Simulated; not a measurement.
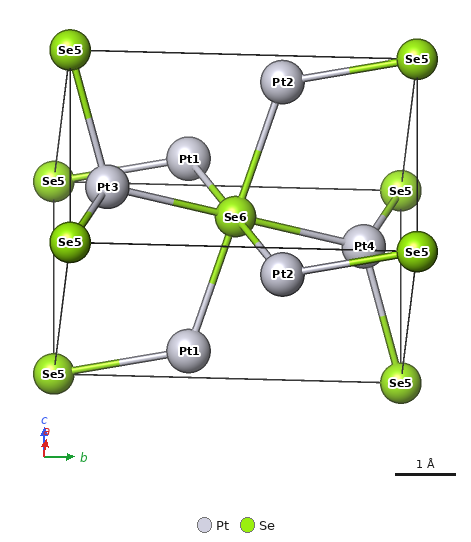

Figure 1. The input geometry of the first run (ball-and-stick view of the cell of the calculation, seen at an oblique angle; atoms are numbered from 1 in the order of the input).

**Two runs on Pt₂Se**

System: Pt₂Se (Pnnm, 6 atoms in the cell).
Method of the first run: DFT PBE, scalar-relativistic, plane waves, PAW, no spin polarisation.

The structure was made by swapping elements on the sites of another compound; it need not be a known phase. Text and figures count atoms from 1; the logs count them from 0 in places.

## The input, the first run
```yaml
crystal:
  lattice:
    - [4.8062210766, 0.0, 0.0]
    - [0.0, 5.8659557333, 0.0]
    - [0.0, 0.0, 3.6619239198]
  atoms:
    - { symbol: Pt, position: [0.2004, 0.3787, 0.0] }
    - { symbol: Pt, position: [0.7996, 0.6213, 0.0] }
    - { symbol: Pt, position: [0.7004, 0.1213, 0.5] }
    - { symbol: Pt, position: [0.2996, 0.8787, 0.5] }
    - { symbol: Se, position: [0.0, 0.0, 0.0] }
    - { symbol: Se, position: [0.5, 0.5, 0.5] }
basis:
  ecutwfc: 420
kpoints:
  mp_grid: { grid: [4, 4, 6] }
hamiltonian:
  xc: pbe
scf:
  occupations: { method: gaussian, width: 0.1 }
  lower_state_search: "off"
output:
  forces: true
  stress: true
  eigenvalues: true
```

Launched with:
```bash
dft run input.yaml --threads 1 --pin off --max-ram 2560MiB --backend cpu --events-out ev --progress --plain --runs-dir out
```

Hardware: 1 thread of Intel Xeon @ 2.50GHz (Skylake/Cascade Lake), 192 GiB of memory available, shared host.

## Output, shortened to warnings, some set-up lines, iterations and results (the first run)
```
Basis set: ecut = 420 eV, 1999 PW (Γ), exchange–correlation on 72×80×50 points (8 copies of the dense FFT grid, shifted against one another)
Symmetry: 8 space group operations
k-points: 36 of 96
Initial density: superposition of atomic densities (neutral atoms: chi_scale 0, normalization atom), corrected by the library's trained network
[...]
SCF iter   1: F=—  HF=-61026.264797 eV  |F-HF|=—  |Δ(HF+E_count)|=         —  Δρ=6.49e-3  dr2=9.79e-3  ethr=1.77e-3  ⟨swp⟩=5.2  Hψ=7818  notcnv=0  defer=6
SCF iter   2: F=—  HF=-61026.266818 eV  |F-HF|=—  |Δ(HF+E_count)|=   2.02e-3  Δρ=3.48e-3  dr2=3.07e-3  ethr=9.42e-6  ⟨swp⟩=2.0  Hψ=3024  notcnv=0  defer=20
SCF iter   3: F=—  HF=-61026.266665 eV  |F-HF|=—  |Δ(HF+E_count)|=   1.53e-4  Δρ=3.01e-4  dr2=6.47e-5  ethr=2.96e-6  ⟨swp⟩=2.4  Hψ=3909  notcnv=0  defer=20
SCF iter   4: F=—  HF=-61026.266650 eV  |F-HF|=—  |Δ(HF+E_count)|=   1.53e-5  Δρ=8.86e-5  dr2=7.39e-6  ethr=6.22e-8  ⟨swp⟩=2.0  Hψ=3424  notcnv=0  defer=20
SCF iter   5: F=—  HF=-61026.266650 eV  |F-HF|=—  |Δ(HF+E_count)|=   5.62e-7  Δρ=3.09e-5  dr2=1.11e-6  ethr=7.10e-9  ⟨swp⟩=2.0  Hψ=3408  notcnv=0  defer=20
SCF iter   6: F=—  HF=-61026.266650 eV  |F-HF|=—  |Δ(HF+E_count)|=   3.39e-7  Δρ=1.36e-5  dr2=2.26e-7  ethr=1.07e-9  ⟨swp⟩=2.0  Hψ=3406  notcnv=0  defer=20
SCF iter   7: F=-61026.266650 eV  HF=-61026.266650 eV  |F-HF|=4.18e-9  |Δ(HF+E_count)|=   2.57e-8  Δρ=4.52e-6  dr2=2.47e-8  ethr=9.62e-11  ⟨swp⟩=8.5  Hψ=9283  notcnv=0
SCF 1 converged in 7 iterations: F = -61026.266650 eV  dr2 = 2.47e-8
SCF converged after 7 iterations
Free energy (F): -61026.266650 eV
Harris-Foulkes:  -61026.266650 eV  (|F-HF|=4.18e-9)
Internal energy: -61026.242115 eV  (E = F + TS)
E sigma→0 (E₀):  -61026.254382 eV
Entropy (-TS):   -0.024535 eV (-4.089 meV/atom)
Fermi energy:    18.562090 eV
--- Per-component energies (eV) ---
  E_band       = -1382.742390
  E_kinetic    = 2814.182346
  E_local      = -11355.945843  (includes V_loc(G=0)·N_el)
  E_nonlocal   = -375.445652
  E_hartree    = 4843.259235
  E_xc         = -1261.173572
  E_vxc        = -1415.411783  (∫ρ·V_xc dr)
  E_paw        = -41650.807997  (= ΣΔE_a)
  E_vpaw       = -736.641823  (= ΣTr[D̂ρ^β])
  E_aug_tail   = -0.000366  (compensation charges beyond the density's cutoff)
  E_ewald      = -14040.310267
  E_smearing   = -0.024535  (= −TS)
  E_closure    = 0.000000  (closes the sum)
  Σ components = -61026.266650   (vs F -61026.266650, Δ=0.00e0)
--- Forces (eV/Å), atoms counted from 1 ---
  atom   1  Pt     1.63809816    -2.03938825     0.00000000
  atom   2  Pt    -1.63809816     2.03938825     0.00000000
  atom   3  Pt     1.63809816     2.03938825     0.00000000
  atom   4  Pt    -1.63809816    -2.03938825     0.00000000
  atom   5  Se     0.00000000     0.00000000     0.00000000
  atom   6  Se     0.00000000     0.00000000     0.00000000
  max |Σ_I F_I| component: 6.66e-16 eV/Å
--- Stress (GPa, compression-positive) ---
       29.778296       0.000000       0.000000
        0.000000      30.068007       0.000000
        0.000000       0.000000      22.594204
  P = ⅓ Tr σ = 27.4802 GPa (274.802 kbar)
```

For the second run the input was changed thus:
```diff
-    - { symbol: Pt, position: [0.2004, 0.3787, 0.0] }
-    - { symbol: Pt, position: [0.7996, 0.6213, 0.0] }
-    - { symbol: Pt, position: [0.7004, 0.1213, 0.5] }
-    - { symbol: Pt, position: [0.2996, 0.8787, 0.5] }
+    - { symbol: Pt, position: [0.2004, 0.3787, 0.0], spin: 1.0 }
+    - { symbol: Pt, position: [0.7996, 0.6213, 0.0], spin: 1.0 }
+    - { symbol: Pt, position: [0.7004, 0.1213, 0.5], spin: 1.0 }
+    - { symbol: Pt, position: [0.2996, 0.8787, 0.5], spin: 1.0 }
+  populations: true
+magnetization:
+  spin_polarized: true
```

Predict how the results change.

The energy is the same within 0.01 meV per atom. With spin allowed, the absolute moment of the cell comes to 0.00 μB. The SCF takes 14 iterations against 7. On the same kind of shared host the second run took about 4.5 times as long. The two runs start from different initial densities, which also moves the count.

## Output, shortened to warnings, some set-up lines, iterations and results (the second run)
```
WARN: the starting moments were not kept: the SCF closed with an absolute magnetisation of 1.5e-5 μB, where they sum to 4 μB in size (4 sites). That is at most 0.1 of that sum. Measured as dr2_m measures the in/out step, that magnetisation stands 1.7e-11 eV from none, at or under the dr2_threshold of 1.0e-7 eV: it is no larger than a step whose dr2_m would equal this threshold. The system may …
Basis set: ecut = 420 eV, 1999 PW (Γ), exchange–correlation on 72×80×50 points (8 copies of the dense FFT grid, shifted against one another)
Symmetry: 8 space group operations
k-points: 36 of 96
Initial density: superposition of atomic densities (chi_scale 0.1, normalization cell)
[...]
SCF iter   1: F=—  HF=-61026.390752 eV  |F-HF|=—  |Δ(HF+E_count)|=         —  Δρ=5.64e-2 (↑5.64e-2 ↓3.14e-2)  dr2=2.25e0  dr2_m=1.33e0  M=1.059 μB ∫|m|=1.066 μB  β_m=0.30  …
SCF iter   2: F=—  HF=-61026.206933 eV  |F-HF|=—  |Δ(HF+E_count)|=   1.84e-1  Δρ=3.98e-2 (↑3.98e-2 ↓2.56e-2)  dr2=8.45e-1  dr2_m=7.88e-1  M=0.800 μB ∫|m|=0.809 μB  β_m=0.30  …
SCF iter   3: F=—  HF=-61026.120811 eV  |F-HF|=—  |Δ(HF+E_count)|=   8.61e-2  Δρ=2.41e-2 (↑2.12e-2 ↓2.41e-2)  dr2=7.79e-2  dr2_m=4.60e-1  M=0.612 μB ∫|m|=0.628 μB  β_m=0.30  …
SCF iter   4: F=—  HF=-61026.178738 eV  |F-HF|=—  |Δ(HF+E_count)|=   5.79e-2  Δρ=1.67e-2 (↑1.65e-2 ↓1.67e-2)  dr2=3.07e-3  dr2_m=2.61e-1  M=0.504 μB ∫|m|=0.521 μB  β_m=0.30  …
SCF iter   5: F=—  HF=-61026.212557 eV  |F-HF|=—  |Δ(HF+E_count)|=   3.38e-2  Δρ=1.27e-2 (↑1.27e-2 ↓1.26e-2)  dr2=9.47e-4  dr2_m=1.51e-1  M=0.411 μB ∫|m|=0.427 μB  β_m=0.30  …
[... 5 lines ...]
SCF iter  11: F=—  HF=-61026.266652 eV  |F-HF|=—  |Δ(HF+E_count)|=   3.42e-5  Δρ=3.30e-5 (↑2.67e-5 ↓3.30e-5)  dr2=1.93e-6  dr2_m=5.84e-7  M=0.001 μB ∫|m|=0.002 μB  β_m=0.76  …
SCF iter  12: F=-61026.266650 eV  HF=-61026.266650 eV  |F-HF|=1.45e-7  |Δ(HF+E_count)|=   2.16e-6  Δρ=1.07e-5 (↑1.05e-5 ↓1.07e-5)  dr2=6.35e-8  dr2_m=9.72e-8  M=0.000 μB …
SCF iter  13: F=-61026.266650 eV  HF=-61026.266650 eV  |F-HF|=8.73e-11  |Δ(HF+E_count)|=   2.25e-7  Δρ=1.27e-6 (↑1.19e-6 ↓1.27e-6)  dr2=9.00e-9  dr2_m=3.82e-10  M=-0.000 μB …
SCF iter  14: F=-61026.266650 eV  HF=-61026.266650 eV  |F-HF|=5.82e-11  |Δ(HF+E_count)|=   1.57e-9  Δρ=5.13e-7 (↑4.87e-7 ↓5.13e-7)  dr2=1.64e-9  dr2_m=4.67e-11  M=-0.000 μB …
SCF 1 converged in 14 iterations: F = -61026.266650 eV  dr2 = 1.64e-9
SCF converged after 14 iterations
Magnetization: -0.0000 μB (52.0000 up, 52.0000 down)
Absolute magnetization: 0.0000 μB (∫|ρ↑−ρ↓|, with the PAW one-centre terms)
Spin contamination: 0.0000 ħ² per cell (⟨S²⟩ above its minimum at these occupations)
Per-site moments (μB) at R_I (Å): [(-1.3403232791982487e-6, 0.9879284175101143), (-1.3403232796129215e-6, 0.9879284175101143), (-1.3403232794458571e-6, 0.9879284175101141), (-1.3403232791836015e-6, 0.9879284175101141), (-7.691298267335562e-7, 0.9987675688521074), (-7.691298265487503e-7, …
Free energy (F): -61026.266650 eV
Harris-Foulkes:  -61026.266650 eV  (|F-HF|=5.82e-11)
Internal energy: -61026.242115 eV  (E = F + TS)
E sigma→0 (E₀):  -61026.254382 eV
Entropy (-TS):   -0.024535 eV (-4.089 meV/atom)
Fermi energy:    18.562090 eV
--- Per-component energies (eV) ---
  E_band       = -1382.742813
  E_kinetic    = 2814.182369
  E_local      = -11355.946184  (includes V_loc(G=0)·N_el)
  E_nonlocal   = -375.445289
  E_hartree    = 4843.259470
  E_xc         = -1261.173541
  E_vxc        = -1415.411745  (∫ρ·V_xc dr)
  E_paw        = -41650.808307  (= ΣΔE_a)
  E_vpaw       = -736.642043  (= ΣTr[D̂ρ^β])
  E_aug_tail   = -0.000366  (compensation charges beyond the density's cutoff)
  E_ewald      = -14040.310267
  E_smearing   = -0.024535  (= −TS)
  E_closure    = 0.000000  (closes the sum)
  Σ components = -61026.266650   (vs F -61026.266650, Δ=0.00e0)
--- Forces (eV/Å), atoms counted from 1 ---
  atom   1  Pt     1.63809987    -2.03938593     0.00000000
  atom   2  Pt    -1.63809987     2.03938593     0.00000000
  atom   3  Pt     1.63809987     2.03938593     0.00000000
  atom   4  Pt    -1.63809987    -2.03938593     0.00000000
  atom   5  Se     0.00000000     0.00000000     0.00000000
  atom   6  Se     0.00000000     0.00000000     0.00000000
  max |Σ_I F_I| component: 2.22e-16 eV/Å
--- Stress (GPa, compression-positive) ---
       29.778271       0.000000       0.000000
        0.000000      30.068001       0.000000
        0.000000       0.000000      22.594176
  P = ⅓ Tr σ = 27.4801 GPa (274.801 kbar)
--- Löwdin populations: 6 sites ---
  site symbol       q [e]    m [muB]
     0     Pt     17.8606    -0.0000
     1     Pt     17.8606    -0.0000
     2     Pt     17.8606    -0.0000
     3     Pt     17.8606    -0.0000
     4     Se     15.9256    -0.0000
     5     Se     15.9256    -0.0000
  spilling = 0.006791 (of n_electrons = 104.000000)
```

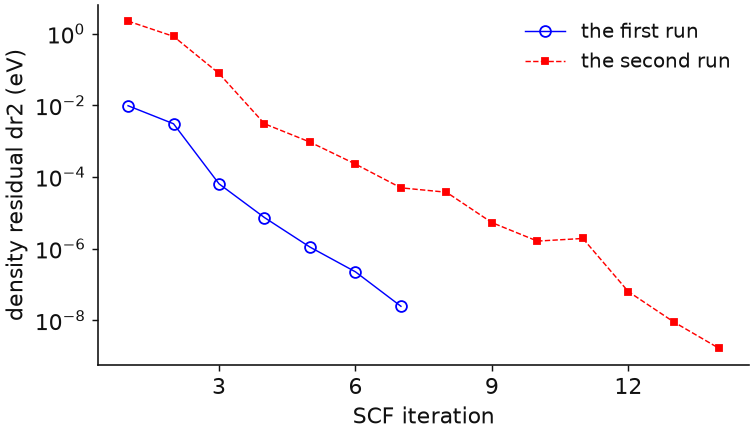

Figure 2. Convergence of the two runs: density residual dr2 against the SCF iteration. The first run takes 7 iterations in all, and the second run takes 14.

## The two runs side by side

| quantity | the first run | the second run |
| --- | --- | --- |
| outcome | converged | converged |
| free energy per atom (eV) | −10171.0444 | −10171.0444 |
| energy per atom, smearing taken to zero (eV) | −10171.0424 | −10171.0424 |
| gap on the mesh (eV) | 0.00 | 0.00 |
| pressure (GPa) | 27.48 | 27.48 |
| largest force (eV/Å) | 2.616 | 2.616 |
| SCF iterations | 7 | 14 |
| irreducible k-points | 36 | 36 |
| plane waves at Γ | 1999 | 1999 |
| net moment of the cell (μB) | – | 0.00 |
| absolute moment of the cell (μB) | – | 0.00 |
| wall time (shared host) | 14 s | 61 s |

For both runs: Spin–orbit coupling is left out, which matters for Pt. The cell is under a pressure of 27 GPa at this level, so it is not at its volume of zero pressure. For the second run: Warnings: starting moments were lost or changed.
